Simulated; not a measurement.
## MgZnO2: geometry relaxation

MgZnO2 (4 atoms in the cell), computed with DFT PBE, scalar-relativistic, plane waves, PAW, no spin polarisation.

The structure was made by a generator, so it may or may not be a known phase. Figures and captions count atoms from 1; the log counts them from 0 in places.

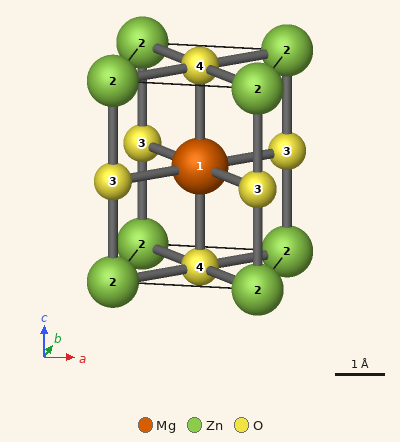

Figure 1. The structure as given in the input (ball-and-stick view of the cell of the calculation, seen slightly off an axis; atoms are numbered from 1 in the order of the input). Near neighbours in the crystal (not all of them lie inside the picture): Mg has 6 O at 2.14 to 2.15 Å; Zn has 6 O at 2.14 to 2.15 Å; O has 4 Mg at 2.15 Å and 2 Zn at 2.14 Å; O has 2 Mg at 2.14 Å and 4 Zn at 2.15 Å.

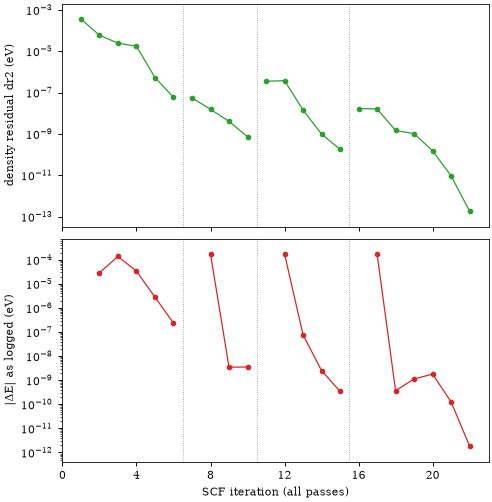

Figure 2. Convergence of the self-consistent field: density residual dr2 and size of the energy change against the SCF iteration. The dotted lines part the SCF passes of the relaxation: geometry steps, rejected trials and re-solves on a re-selected basis. The passes take 6, 4, 5 and 7 iterations.

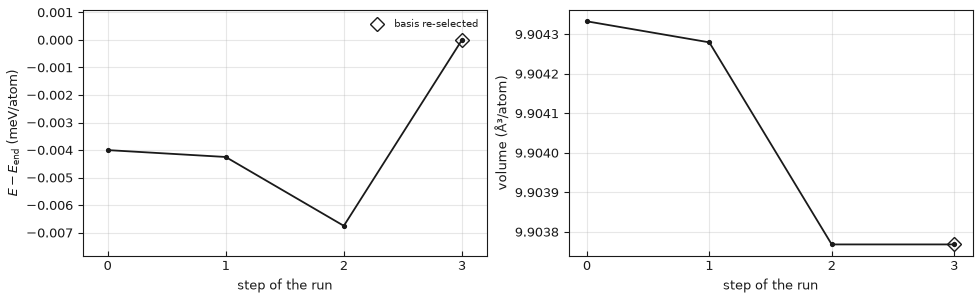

Figure 3. Progress of the relaxation, step by step (the first geometry is step 0 here and step 1 in the log). The energy falls by next to nothing (0.0 meV per atom) in 2 geometry steps. All forces vanish by symmetry, so only the cell relaxes. The pressure goes from 0.00 to 0.01 GPa. The atoms keep their places (all moves are under 0.005 Å). The cell doesn't change. The space group stays P4/mmm (No. 123). A last SCF at the same geometry on a re-selected plane-wave basis shifts the energy by +0.0 meV per atom. (Atoms are counted from 1 in the order of the input.)

These pictures come from the run below.

## Input file
```yaml
crystal:
  lattice:
    - [3.0397007, 0.0, 0.0]
    - [0.0, 3.0397007, 0.0]
    - [0.0, 0.0, 4.2876905]
  atoms:
    - { symbol: Mg, position: [0.5, 0.5, 0.5] }
    - { symbol: Zn, position: [0.0, 0.0, 0.0] }
    - { symbol: O, position: [0.0, 0.0, 0.5] }
    - { symbol: O, position: [0.5, 0.5, 0.0] }
basis:
  ecutwfc: 420
kpoints:
  mp_grid: { grid: [10, 10, 6] }
hamiltonian:
  xc: pbe
scf:
  occupations: { method: fixed }
output:
  forces: true
  stress: true
  eigenvalues: true
relax:
  adjacent_minimum: "off"
  f_tol: 0.001
  max_steps: 60
  cell: { stress_tol: 0.01 }
```

Command:
```bash
dft run input.yaml --threads 1 --pin off --max-ram 3072MiB --backend cpu --events-out ev --progress --plain --runs-dir out
```

## The program's output
```
Engine: dft, x86_64-unknown-linux-gnu
Pseudopotentials: kind: paw
Pseudopotential: Mg, paw, valence charge 10, recommended cutoff 420 eV (normal), Mg.paw
Pseudopotential: Zn, paw, valence charge 12, recommended cutoff 420 eV (normal), Zn.paw
Pseudopotential: O, paw, valence charge 6, recommended cutoff 420 eV (normal), O.paw
Functional definition: PBE
  parameter kappa = 0.804
  parameter beta = 0.06672455060314922
  exchange = pbe_x(kappa = kappa, mu = beta*pi^2/3)
  correlation = pbe_c(beta = beta)
Crystal: 4 atoms, lattice volume = 39.617 Å³
Basis set: ecut = 420 eV, 775 PW (Γ), exchange–correlation on 48×48×60 points (8 copies of the dense FFT grid, shifted against one another)
Bands: 21, of which v1, the nominal top of the filled ones, is band 17 counted from 1 (16 counted from 0)
Symmetry: 16 space group operations
Space group: P4/mmm (ITA 123), of the structure as read, at distance tolerance 3.4e-5 Å
k-points: 84 of 600
Non-local potential: Mg, projectors of the file, l = 0: 3, l = 1: 2, l = 2: 1
Non-local potential: Zn, projectors of the file, l = 0: 2, l = 1: 2, l = 2: 3, l = 3: 1
Non-local potential: O, projectors of the file, l = 0: 2, l = 1: 2, l = 2: 1
PAW form: soft (Blöchl's): semilocal exchange-correlation on the pseudo side does not see the compensation charge
PAW one-centre angular grid: Mg, 110 points (default); XC on 64 Gauss nodes
PAW one-centre angular grid: Zn, 590 points (default); XC on 64 Gauss nodes
PAW one-centre angular grid: O, 110 points (default); XC on 64 Gauss nodes
Initial density: superposition of atomic densities (neutral atoms: chi_scale 0, normalization atom), corrected by the library's trained network
Initial wavefunctions: pseudopotential atomic-orbital guess
Functional: x = pbe(κ = 0.804, μ = 0.2195149727645171), c = pbe(β = 0.06672455060314922)
SCF iter   1: F=—  HF=-6380.706102 eV  |F-HF|=—  |Δ(HF+E_count)|=         —  Δρ=1.42e-3  dr2=3.58e-4  ethr=1.77e-3  ⟨swp⟩=4.8  Hψ=7509  notcnv=0  defer=159
preconditioner: auto → none  [insulator: Δε(μ)=1.469 eV  Ē_g=14.204 eV  n_scr=14 (ndim 8)  ℏωp=30.1 eV  f_vac=0.000  ε∞_Penn≈5.5]
SCF iter   2: F=—  HF=-6380.706073 eV  |F-HF|=—  |Δ(HF+E_count)|=   2.87e-5  Δρ=4.96e-4  dr2=5.94e-5  ethr=1.05e-6  ⟨swp⟩=2.0  Hψ=3957  notcnv=0  defer=166
SCF iter   3: F=—  HF=-6380.705935 eV  |F-HF|=—  |Δ(HF+E_count)|=   1.38e-4  Δρ=3.65e-4  dr2=2.45e-5  ethr=1.75e-7  ⟨swp⟩=2.0  Hψ=2823  notcnv=0  defer=146
SCF iter   4: F=—  HF=-6380.705968 eV  |F-HF|=—  |Δ(HF+E_count)|=   3.37e-5  Δρ=2.66e-4  dr2=1.74e-5  ethr=7.21e-8  ⟨swp⟩=2.0  Hψ=2796  notcnv=0  defer=158
SCF iter   5: F=—  HF=-6380.705971 eV  |F-HF|=—  |Δ(HF+E_count)|=   2.81e-6  Δρ=5.12e-5  dr2=5.32e-7  ethr=5.12e-8  ⟨swp⟩=2.0  Hψ=2633  notcnv=0  defer=166
SCF iter   6: F=-6380.705971 eV  HF=-6380.705971 eV  |F-HF|=3.41e-8  |Δ(HF+E_count)|=   2.36e-7  Δρ=1.49e-5  dr2=5.90e-8  ethr=2.94e-10  ⟨swp⟩=5.5  Hψ=8672  notcnv=0
SCF 1 converged in 6 iterations: F = -6380.705971 eV  dr2 = 5.90e-8
  greatest PAW one-centre occupation: 1.000 electrons in one spin orbital (limit 2), on the Mg atom at site 0 (counted from 0), in its partial waves of l = 0
relax step   1: F+E_penalty+E_count = -6380.70597119 eV  Δ(F+E_penalty+E_count) = +0.000e0 eV  max|allowed force component| = 5.226e-30 eV/Å  Δτ_max = 0.0000 Å  P = -0.001 GPa  Ω = 39.617 Å³  (6 SCF iters, dr2 threshold 1.00e-7 eV, accepted)
Initial density: handed on by an earlier stage of this run
Initial wavefunctions: those handed on with the density
iter 1 solved again at ethr=1.64e-10 eV; its pass at ethr=3.10e-3 eV (dr2=5.58e-8 eV) is discarded
SCF iter   1: F=—  HF=-6380.706147 eV  |F-HF|=—  |Δ(HF+E_count)|=         —  Δρ=1.91e-5  dr2=5.51e-8  ethr=1.64e-10  ⟨swp⟩=2.0  Hψ=8181  notcnv=0
preconditioner: auto → none  [insulator: Δε(μ)=1.466 eV  Ē_g=14.199 eV  n_scr=14 (ndim 8)  ℏωp=30.1 eV  f_vac=0.000  ε∞_Penn≈5.5]
SCF iter   2: F=—  HF=-6380.705972 eV  |F-HF|=—  |Δ(HF+E_count)|=   1.74e-4  Δρ=8.80e-6  dr2=1.55e-8  ethr=1.62e-10  ⟨swp⟩=3.0  Hψ=4258  notcnv=0
SCF iter   3: F=—  HF=-6380.705972 eV  |F-HF|=—  |Δ(HF+E_count)|=   3.48e-9  Δρ=4.82e-6  dr2=4.04e-9  ethr=4.57e-11  ⟨swp⟩=2.0  Hψ=2786  notcnv=0
SCF iter   4: F=-6380.705972 eV  HF=-6380.705972 eV  |F-HF|=1.12e-10  |Δ(HF+E_count)|=   3.53e-9  Δρ=1.94e-6  dr2=7.32e-10  ethr=2.45e-12  ⟨swp⟩=4.3  Hψ=8460  notcnv=0
SCF 2 converged in 4 iterations: F = -6380.705972 eV  dr2 = 7.32e-10
relax step   2: F+E_penalty+E_count = -6380.70597230 eV  Δ(F+E_penalty+E_count) = -1.111e-6 eV  max|allowed force component| = 1.834e-29 eV/Å  Δτ_max = 0.0000 Å  P = -0.001 GPa  Ω = 39.617 Å³  energy of the carried Pulay correction = +9.249e-7 eV  (4 SCF iters, dr2 threshold 8.32e-10 eV, accepted)
Crystal: 4 atoms, lattice volume = 39.615 Å³
iter 1 solved again at ethr=1.03e-9 eV; its pass at ethr=3.10e-3 eV (dr2=3.49e-7 eV) is discarded
SCF iter   1: F=—  HF=-6380.706157 eV  |F-HF|=—  |Δ(HF+E_count)|=         —  Δρ=2.73e-5  dr2=3.53e-7  ethr=1.03e-9  ⟨swp⟩=2.0  Hψ=8178  notcnv=0
preconditioner: auto → none  [insulator: Δε(μ)=1.468 eV  Ē_g=14.199 eV  n_scr=14 (ndim 8)  ℏωp=30.1 eV  f_vac=0.000  ε∞_Penn≈5.5]
SCF iter   2: F=—  HF=-6380.705982 eV  |F-HF|=—  |Δ(HF+E_count)|=   1.75e-4  Δρ=3.50e-5  dr2=3.75e-7  ethr=1.03e-9  ⟨swp⟩=2.1  Hψ=3198  notcnv=0
SCF iter   3: F=—  HF=-6380.705982 eV  |F-HF|=—  |Δ(HF+E_count)|=   7.68e-8  Δρ=7.21e-6  dr2=1.43e-8  ethr=1.03e-9  ⟨swp⟩=2.1  Hψ=2267  notcnv=0
SCF iter   4: F=—  HF=-6380.705982 eV  |F-HF|=—  |Δ(HF+E_count)|=   2.49e-9  Δρ=2.00e-6  dr2=9.77e-10  ethr=4.19e-11  ⟨swp⟩=2.0  Hψ=3092  notcnv=0
SCF iter   5: F=-6380.705982 eV  HF=-6380.705982 eV  |F-HF|=1.44e-10  |Δ(HF+E_count)|=  3.45e-10  Δρ=9.57e-7  dr2=1.80e-10  ethr=1.87e-12  ⟨swp⟩=5.7  Hψ=7609  notcnv=0
SCF 3 converged in 5 iterations: F = -6380.705982 eV  dr2 = 1.80e-10
relax step   3: F+E_penalty+E_count = -6380.70598175 eV  Δ(F+E_penalty+E_count) = -9.453e-6 eV  max|allowed force component| = 5.147e-29 eV/Å  Δτ_max = 0.0000 Å  P = +0.007 GPa  Ω = 39.615 Å³  energy of the carried Pulay correction = +1.002e-5 eV  (5 SCF iters, dr2 threshold 6.36e-10 eV, accepted)
Initial wavefunctions: pseudopotential atomic-orbital guess (no wavefunctions were taken with the density)
iter 1 solved again at ethr=4.19e-9 eV; its pass at ethr=3.10e-3 eV (dr2=1.42e-6 eV) is discarded
SCF iter   1: F=—  HF=-6380.706130 eV  |F-HF|=—  |Δ(HF+E_count)|=         —  Δρ=1.23e-5  dr2=1.68e-8  ethr=4.19e-9  ⟨swp⟩=3.2  Hψ=12795  notcnv=0  defer=165
preconditioner: auto → none  [insulator: Δε(μ)=1.467 eV  Ē_g=14.199 eV  n_scr=14 (ndim 8)  ℏωp=30.1 eV  f_vac=0.000  ε∞_Penn≈5.5]
SCF iter   2: F=—  HF=-6380.705955 eV  |F-HF|=—  |Δ(HF+E_count)|=   1.75e-4  Δρ=8.44e-6  dr2=1.61e-8  ethr=4.94e-11  ⟨swp⟩=3.0  Hψ=4484  notcnv=0  defer=165
SCF iter   3: F=—  HF=-6380.705955 eV  |F-HF|=—  |Δ(HF+E_count)|=  3.67e-10  Δρ=3.78e-6  dr2=1.46e-9  ethr=4.74e-11  ⟨swp⟩=2.4  Hψ=2518  notcnv=0  defer=165
SCF iter   4: F=—  HF=-6380.705955 eV  |F-HF|=—  |Δ(HF+E_count)|=   1.13e-9  Δρ=3.02e-6  dr2=1.03e-9  ethr=4.29e-12  ⟨swp⟩=1.0  Hψ=1764  notcnv=0  defer=165
SCF iter   5: F=—  HF=-6380.705955 eV  |F-HF|=—  |Δ(HF+E_count)|=   1.79e-9  Δρ=9.74e-7  dr2=1.51e-10  ethr=3.03e-12  ⟨swp⟩=2.0  Hψ=3101  notcnv=0  defer=165
SCF iter   6: F=—  HF=-6380.705955 eV  |F-HF|=—  |Δ(HF+E_count)|=  1.25e-10  Δρ=2.08e-7  dr2=9.34e-12  ethr=1.00e-12  ⟨swp⟩=2.9  Hψ=3119  notcnv=0  defer=165
SCF iter   7: F=-6380.705955 eV  HF=-6380.705955 eV  |F-HF|=1.82e-12  |Δ(HF+E_count)|=  1.82e-12  Δρ=3.50e-8  dr2=1.80e-13  ethr=1.00e-12  ⟨swp⟩=7.2  Hψ=9504  notcnv=0
SCF 4 converged in 7 iterations: F = -6380.705955 eV  dr2 = 1.80e-13
relax step   4: F+E_penalty+E_count = -6380.70595500 eV  Δ(F+E_penalty+E_count) = +2.675e-5 eV  max|allowed force component| = 5.463e-29 eV/Å  Δτ_max = 0.0000 Å  P = +0.006 GPa  Ω = 39.615 Å³  stress off target by 7.77e-3 GPa  SCF on the basis re-selected at this cell (its energy is not comparable with the rows above)  (7 SCF iters)
basis re-selected at this cell: Δ(F+E_penalty+E_count) = +2.675e-5 eV, ΔP = -0.000 GPa vs the last step (what re-selecting the basis moved, of the pressure what is left beyond the Pulay correction that the steps carried, after the strain that the cell walked since its last selection, with what the two solves' SCF thresholds leave and, on support functions, any second-order correction that the steps lacked; it is no measure of the basis error at this ecutwfc). This SCF's stress stands 7.77e-3 GPa from its target on what of the cell is left free (relax.cell.stress_tol is 1.00e-2 GPa) and its largest allowed force component is 5.46e-29 eV/Å (relax.f_tol is 1.00e-3 eV/Å): within both
SCF converged after 7 iterations
Free energy (F): -6380.705955 eV
Harris-Foulkes:  -6380.705955 eV  (|F-HF|=1.82e-12)
Internal energy: -6380.705955 eV  (E = F + TS)
E sigma→0 (E₀):  -6380.705955 eV
Fermi energy:    9.173082 eV
--- Per-component energies (eV) ---
  E_band       = -228.369885
  E_kinetic    = 560.605678
  E_local      = -3370.643993  (includes V_loc(G=0)·N_el)
  E_nonlocal   = 812.086970
  E_hartree    = 1277.647384
  E_xc         = -314.827944
  E_vxc        = -279.364916  (∫ρ·V_xc dr)
  E_paw        = -2442.431462  (= ΣΔE_a)
  E_vpaw       = -506.352835  (= ΣTr[D̂ρ^β])
  E_aug_tail   = 0.004434  (compensation charges beyond the density's cutoff)
  E_ewald      = -2903.147023
  E_smearing   = -0.000000  (= −TS)
  E_closure    = 0.000000  (closes the sum)
  Σ components = -6380.705955   (vs F -6380.705955, Δ=0.00e0)
--- Forces (eV/Å), atoms counted from 1 ---
  atom   1  Mg     0.00000000    -0.00000000    -0.00000000
  atom   2  Zn    -0.00000000     0.00000000     0.00000000
  atom   3  O      0.00000000     0.00000000     0.00000000
  atom   4  O     -0.00000000    -0.00000000    -0.00000000
  max |Σ_I F_I| component: 5.92e-29 eV/Å
--- Stress (GPa, compression-positive) ---
        0.007772       0.000000      -0.000000
        0.000000       0.007772       0.000000
       -0.000000       0.000000       0.003652
  P = ⅓ Tr σ = 0.0064 GPa (0.064 kbar)
--- Band table (eV; the first three rows and the last of 84) ---
  k-point 0: bands = ["-64.3286", "-31.0882", "-31.0724", "-31.0724", "-9.0870", "-7.6523", "3.9721", "3.9946", "4.4337", "4.4337", "4.4909", "4.7082", "6.6212", "6.6212", "7.9806", "8.0062", "8.0062", "10.6403", "15.9491", "18.4979", "20.1704"]
  k-point 1: bands = ["-64.3286", "-31.0887", "-31.0724", "-31.0724", "-8.9931", "-7.7401", "3.6665", "3.9740", "4.3965", "4.3965", "4.4911", "5.0223", "6.7194", "6.7194", "7.4692", "7.9490", "7.9490", "11.4523", "16.0773", "18.6399", "20.0820"]
  k-point 2: bands = ["-64.3286", "-31.0895", "-31.0724", "-31.0724", "-8.7405", "-7.9816", "3.2957", "3.9780", "4.3275", "4.3275", "4.4916", "5.3745", "6.7716", "6.9423", "6.9423", "7.8036", "7.8036", "12.9788", "16.0113", "19.0081", "20.3685"]
  k-point 83: bands = ["-64.3244", "-31.1008", "-31.1008", "-31.0838", "-7.6920", "-7.4911", "3.4890", "3.7322", "3.7322", "4.7051", "4.8210", "4.8210", "4.9073", "6.1295", "6.1295", "6.4084", "7.0395", "15.9473", "18.8771", "18.8771", "19.6848"]
--- Relaxed structure (3 steps of the walk, 3 accepted, 1 SCFs on fresh bases) ---
  F+E_penalty+E_count = -6380.70595500 eV   max|allowed force component| = 5.463e-29 eV/Å   (the final SCF, on the basis selected at the relaxed cell)
  cell:  # Å, volume = 39.6151 Å³
    - [3.0393668983407975, 3.3540766984807093e-37, 0.0]
    - [3.3540766984807093e-37, 3.0393668983407975, 0.0]
    - [0.0, 0.0, 4.288388636341191]
  atoms:
    - { symbol: Mg, position: [0.49999999999999994, 0.49999999999999994, 0.5] }
    - { symbol: Zn, position: [-2.4169615425095295e-40, -2.4169615425095295e-40, 0.0] }
    - { symbol: O, position: [1.6918730797566706e-39, 7.250884627528589e-40, 0.5] }
    - { symbol: O, position: [0.49999999999999994, 0.49999999999999994, 0.0] }
```

## Trajectory as extended XYZ (Å, eV, eV/Å), 4 frames, from step=1 to step=4
```
4
Lattice="3.0397 0.0000 0.0000 0.0000 3.0397 0.0000 0.0000 0.0000 4.2877" Properties=species:S:1:pos:R:3:forces:R:3 step=1 energy=-6380.70597 pressure_GPa=-0.00
Mg    1.5198    1.5198    2.1438    0.0000   0.0000   0.0000
Zn    0.0000    0.0000    0.0000    0.0000   0.0000   0.0000
O     0.0000    0.0000    2.1438    0.0000   0.0000   0.0000
O     1.5198    1.5198    0.0000    0.0000   0.0000   0.0000
4
Lattice="3.0397 0.0000 0.0000 0.0000 3.0397 0.0000 0.0000 0.0000 4.2878" Properties=species:S:1:pos:R:3:forces:R:3 step=2 energy=-6380.70597 pressure_GPa=-0.00
Mg    1.5198    1.5198    2.1439    0.0000   0.0000   0.0000
Zn    0.0000    0.0000    0.0000    0.0000   0.0000   0.0000
O     0.0000    0.0000    2.1439    0.0000   0.0000   0.0000
O     1.5198    1.5198    0.0000    0.0000   0.0000   0.0000
4
Lattice="3.0394 0.0000 0.0000 0.0000 3.0394 0.0000 0.0000 0.0000 4.2884" Properties=species:S:1:pos:R:3:forces:R:3 step=3 energy=-6380.70598 pressure_GPa=0.01
Mg    1.5197    1.5197    2.1442    0.0000   0.0000   0.0000
Zn    0.0000    0.0000    0.0000    0.0000   0.0000   0.0000
O     0.0000    0.0000    2.1442    0.0000   0.0000   0.0000
O     1.5197    1.5197    0.0000    0.0000   0.0000   0.0000
4
Lattice="3.0394 0.0000 0.0000 0.0000 3.0394 0.0000 0.0000 0.0000 4.2884" Properties=species:S:1:pos:R:3:forces:R:3 step=4 energy=-6380.70596 pressure_GPa=0.01
Mg    1.5197    1.5197    2.1442    0.0000   0.0000   0.0000
Zn    0.0000    0.0000    0.0000    0.0000   0.0000   0.0000
O     0.0000    0.0000    2.1442    0.0000   0.0000   0.0000
O     1.5197    1.5197    0.0000    0.0000   0.0000   0.0000
```

## Key numbers

| quantity | value |
| --- | --- |
| outcome | converged |
| space group (tolerance 0.01 Å) | P4/mmm (123) |
| electrons treated | 34 |
| free energy | −6380.7060 eV |
| Fermi energy | 9.173 eV |
| gap on the k-point mesh | 1.47 eV |
| pressure | 0.01 GPa |
| final volume | 39.62 Å³ |
| largest force (length of the vector) at the end | under 0.001 eV/Å |
| final cell | a = 3.039 Å, b = 3.039 Å, c = 4.288 Å, α = 90.00°, β = 90.00°, γ = 90.00° |
| hardware | 1 thread of Intel Xeon (Sapphire Rapids), 32 GiB of memory available, shared host |
| wall time | 12 s |
| peak memory | 0.43 GiB |
